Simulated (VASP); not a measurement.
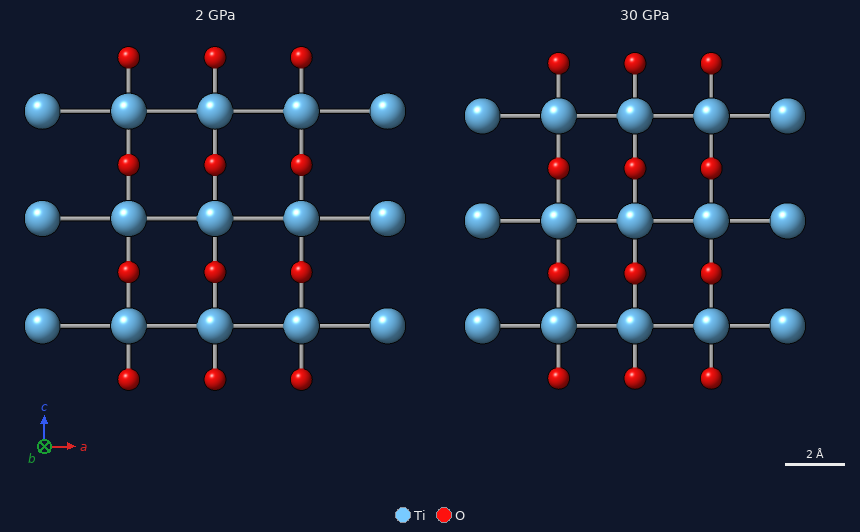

A crystal of TiO (a generated structure, set up in P4/mmm), relaxed (cell and atoms) at several target pressures. The picture shows the first and the last member. The picture is a ball-and-stick view of the cell of the calculation, repeated 2 × 1 × 2 with one cell outlined, seen along the b axis.

Computed with VASP 6.6.1: PBE, VASP PAW PBE potentials, recommended. (plane-wave cutoff 600 eV; k-point mesh 9 × 9 × 7; occupations fermi-dirac; smearing width 0.05 eV; no spin polarisation)

| pressure (GPa) | volume (Å³/atom) | a (Å) | c (Å) |
| --- | --- | --- | --- |
| 2 | 16.062 | 2.956 | 3.675 |
| 5 | ? | ? | ? |
| 10 | 14.389 | 2.809 | 3.647 |
| 20 | 13.139 | 2.695 | 3.618 |
| 30 | 12.273 | 2.613 | 3.594 |

### Estimate the missing row from the others, and compare with the calculation.

A parabola through three neighbouring rows (2, 10, 20) gives, with Lagrange weights, (0.5208)(16.062) + (0.5625)(14.389) + (−0.0833)(13.139) = 15.364 Å³/atom. The calculation gives 15.322 Å³/atom (a = 2.892 Å, c = 3.663 Å). The estimate is 0.042 Å³/atom too high. From the first member to the last: Ti–Ti 2.956 → 2.613 Å, O–Ti 1.838 → 1.797 Å.

The whole series:

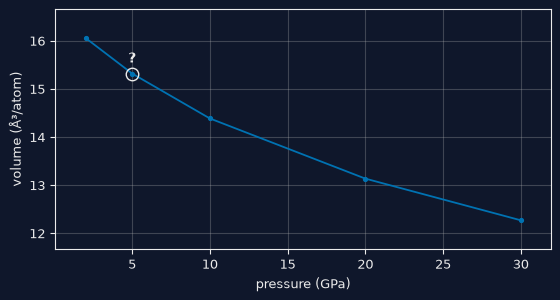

Timing: 5 timed runs behind this (PBE cell relaxation; inputs of 2 atoms) needed 2.1 to 3.6 min of wall time each (median 2.4 min), on one MPI rank of Intel Xeon Platinum 8488C (Sapphire Rapids). Launch command: `mpirun -np 1 vasp_std > vasp.out`. The hosts were shared with other jobs, which can slow a run.
